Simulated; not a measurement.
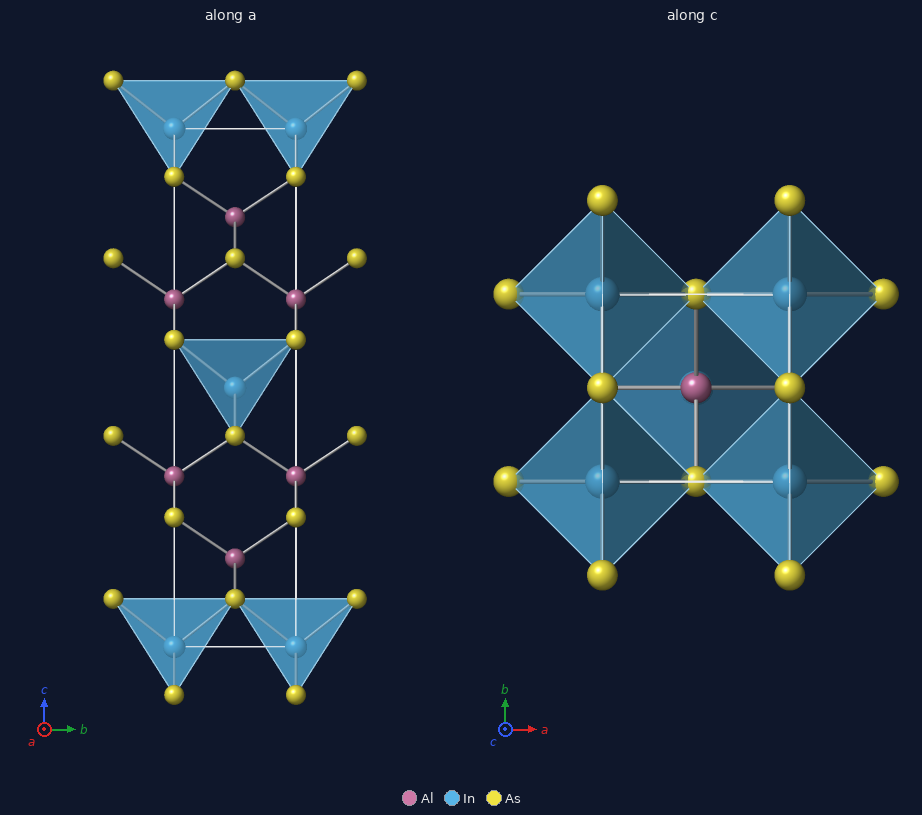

The image is a polyhedral drawing of a crystal, viewed along the a axis and along the c axis. Atoms at the boundary of the conventional unit cell (the box) are drawn once for each face, edge or corner they touch. Some neighbours outside the box are added.

Al₂InAs₃, space group I-4m2 (No. 119), a = 4.15 Å, b = 4.15 Å, c = 17.66 Å, α = 90.00°, β = 90.00°, γ = 90.00°.

The calculation used DFT PBE, scalar-relativistic, plane waves, PAW, with plane-wave cutoff 420 eV, k-points about 0.21 Å⁻¹ apart, no spin polarisation.

> What is the band gap, if any?

A semiconductor at this level, with a gap of 0.84 eV on the k-mesh (the true edges may lie between mesh points, so the gap can be somewhat smaller).

It derives from a structure type filled with these elements by a generator (whether the compound takes this form wasn't checked). The structure drawn was relaxed with DFT PBE, scalar-relativistic, plane waves, PAW.

Cost: a run of the PBE cell relaxation behind this (6 atoms in its input) needed 64 s of wall time on 4 threads of Arm Neoverse V2, with a peak memory of 0.78 GiB. The host was shared with other jobs. The program was a development build.
